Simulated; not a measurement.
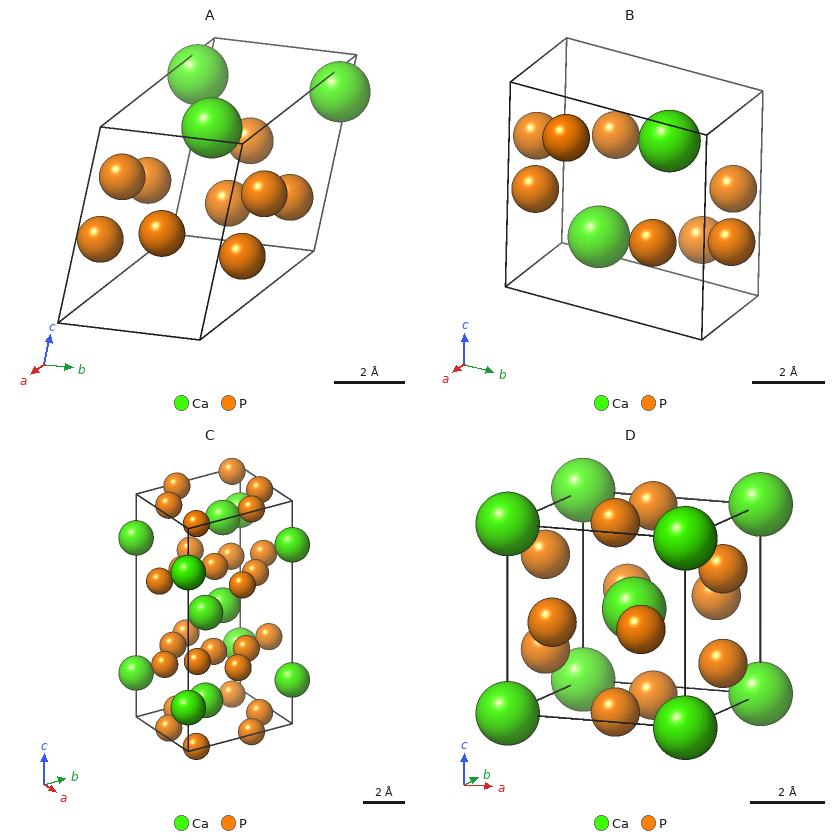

Four structures of CaP3, each relaxed to rest (conventional cells in solid outline, small ones repeated, each panel with its own scale). Method: DFT PBE, scalar-relativistic, plane waves, PAW, without spin polarisation.

> What are the structures shown?

A: 8 atoms a cell on a base-centred monoclinic lattice, Cm; B: 8 atoms a cell on a primitive triclinic lattice, P-1; C: 24 atoms a cell on a rhombohedral (trigonal R) lattice, R-3m; D: Cr₃Si (A15) type, Pm-3n.

> Which of these is lowest in energy, and how far above it do the others lie?

B, then C (+42 meV/atom), A (+177 meV/atom) and D (+655 meV/atom), energies at zero smearing.

> Collect the results in a table.

| panel | structure | E − E(lowest) (meV/atom) | volume (Å³/atom) | gap (eV) |
| --- | --- | --- | --- | --- |
| B | P-1 | 0 | 22.1 | 0.88 |
| C | R-3m | 42 | 25.3 | 0.78 |
| A | Cm | 177 | 24.2 | metal |
| D | Pm-3n | 655 | 18.1 | metal |

Some of these may be structure types tried for this composition rather than known phases, and the most stable form need not be among them. Gaps are taken on the k-mesh, the band path or extra points of each run.

Timing: 4 timed runs behind this (PBE cell relaxation; inputs of 4 to 8 atoms) took 24 s to 9.8 min of wall time each, on one thread of Arm Neoverse V1 or Intel Xeon 6975P-C (Granite Rapids). Launch command: `dft run input.yaml --threads 1 --pin off --max-ram 2560MiB --backend cpu --events-out ev --progress --plain --runs-dir out`. The hosts were shared, and the program was a development build.
